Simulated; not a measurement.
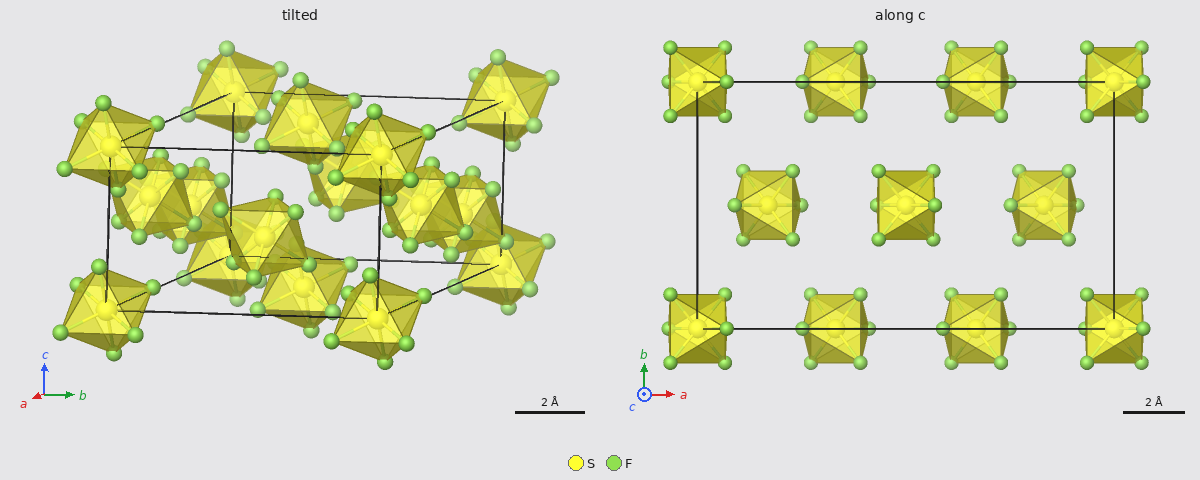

Polyhedral drawing of the structure, looking slightly off an axis and along the c axis. The conventional unit cell is drawn as a box. Some atoms of the next cells are drawn as well.

Unit-cell dimensions: a = 13.80 Å, b = 8.14 Å, c = 4.75 Å, α = 90.00°, β = 95.59°, γ = 90.00°.

The composition is SF$_{6}$.

**To which lattice type does it belong?**

Base-centred monoclinic.

**To which atoms is each S bonded?**

Each S has six F in an octahedral arrangement at about 1.6 Å.

**Which atoms are bonded to F?**

Each F has one S at about 1.6 Å.

**Is the bonded network molecular, chain-like, layered or three-dimensional?**

The bonds build separate SF6 groups.

**Name the polyhedra and say how they connect.**

The polyhedra are SF6 octahedra; they share no atoms with one another.

The structure comes from a structure as deposited in the Crystallography Open Database. Earlier steps of the study may have refined or changed the cell and positions. A calculation with the program used it as input.

Timing: the run behind this (21 atoms in its input) took 62 s of wall time on 4 threads of Arm Neoverse N1, with a peak memory of 1.7 GiB. The host was shared with other jobs. The program was a development build.
